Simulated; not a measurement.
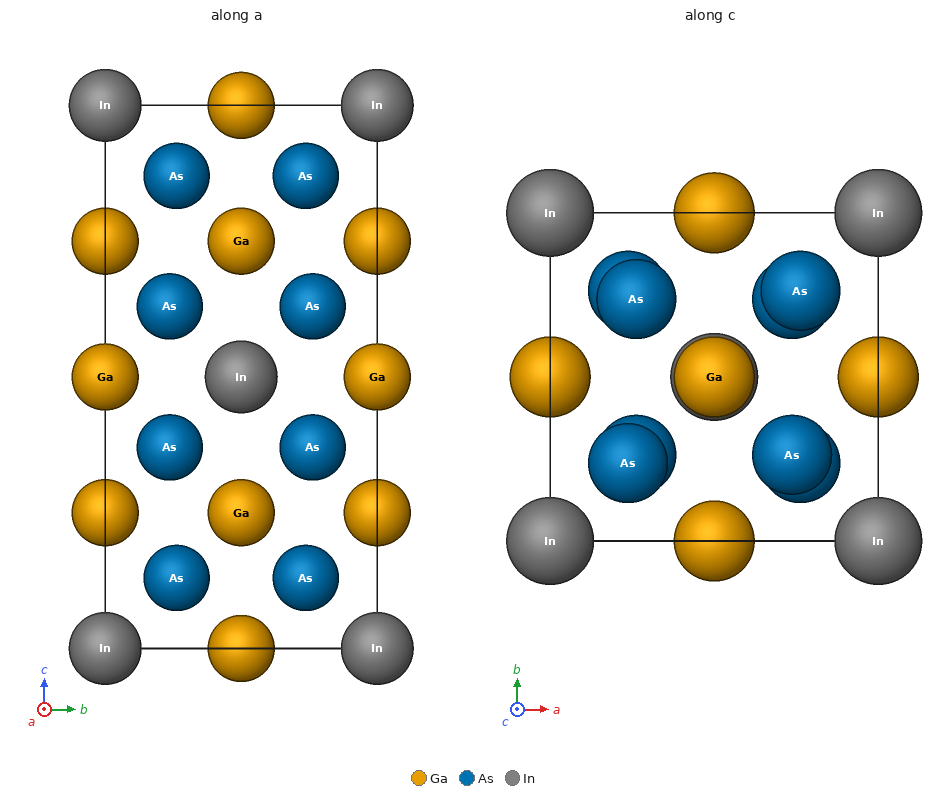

Structure drawing (spheres-only), viewed along the a axis and along the c axis. Thin lines show the conventional unit cell, with boundary atoms drawn in all their periodic places.

InGa3As4, space group I-42m (No. 121), a = 5.78 Å, b = 5.78 Å, c = 11.54 Å, α = 90.00°, β = 90.00°, γ = 90.00°.

The calculation used an electronic-structure code, difference of finished runs, DFT, HSE06, plane waves, PAW, with a basis cut at 420 eV.

Is it conducting or gapped at this level?

Answer. A semiconductor at this level, with a gap of 0.99 eV.

Starting structure: a structure type filled with these elements by a generator (whether the compound takes this form wasn't checked). Earlier steps of the study may have refined or changed the cell and positions. It was run through an electronic-structure code as a DFT input.
